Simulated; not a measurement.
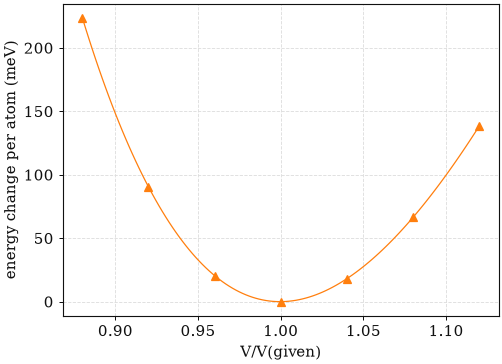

The plot gives the computed energy change per atom against V/V(given) for Rh, space group P6_3/mmc (No. 194).

Starting cell:
```
Rh
1.0
     2.68857    0.00000    0.00000
    -1.34429    2.32837    0.00000
     0.00000    0.00000    8.78056
Rh
4
Cartesian
  1.3443 2.3284 8.7806
  1.3443 2.3284 4.3903
  0.0000 1.5522 2.1951
  1.3443 0.7761 6.5854
```

Method: plane-wave DFT, scalar-relativistic PAW made under PBE with cores redone for the functional, no dispersion; the given relaxed cell is scaled uniformly, energy at zero smearing counts from the unscaled cell, pressure at the given Fermi-Dirac smearing is positive in compression. Level: r2SCAN, spin-polarised. The state reached is without moments.

wave cutoff 500 eV; smearing width 0.05 eV; k mesh 18×18×5.

V(given) is 13.74 Å³/atom.

From this curve and the settings, what does the calculation give for the pressure at the same points?

The pressure falls from 49.72 GPa at V/V(given) 0.88 to −23.65 GPa at 1.12, and changes sign near 1.00.

```json
{"V/V(given)": "0.88", "pressure (GPa)": "49.72"}
{"V/V(given)": "0.92", "pressure (GPa)": "28.98"}
{"V/V(given)": "0.96", "pressure (GPa)": "12.72"}
{"V/V(given)": "1.00", "pressure (GPa)": "-0.01"}
{"V/V(given)": "1.04", "pressure (GPa)": "-9.95"}
{"V/V(given)": "1.08", "pressure (GPa)": "-17.68"}
{"V/V(given)": "1.12", "pressure (GPa)": "-23.65"}
```

Run times: 7 timed runs behind this (r2SCAN equation of state; inputs of 4 atoms) took 48 s to 5.4 min of wall time each (median 66 s), on 2 threads of Arm Neoverse V2. Launch command: `dft run input.yaml --threads 2 --pin off --max-ram 6144MiB --backend cpu --events-out ev --progress --plain --runs-dir out`. The hosts were shared with other jobs. The program was a development build.
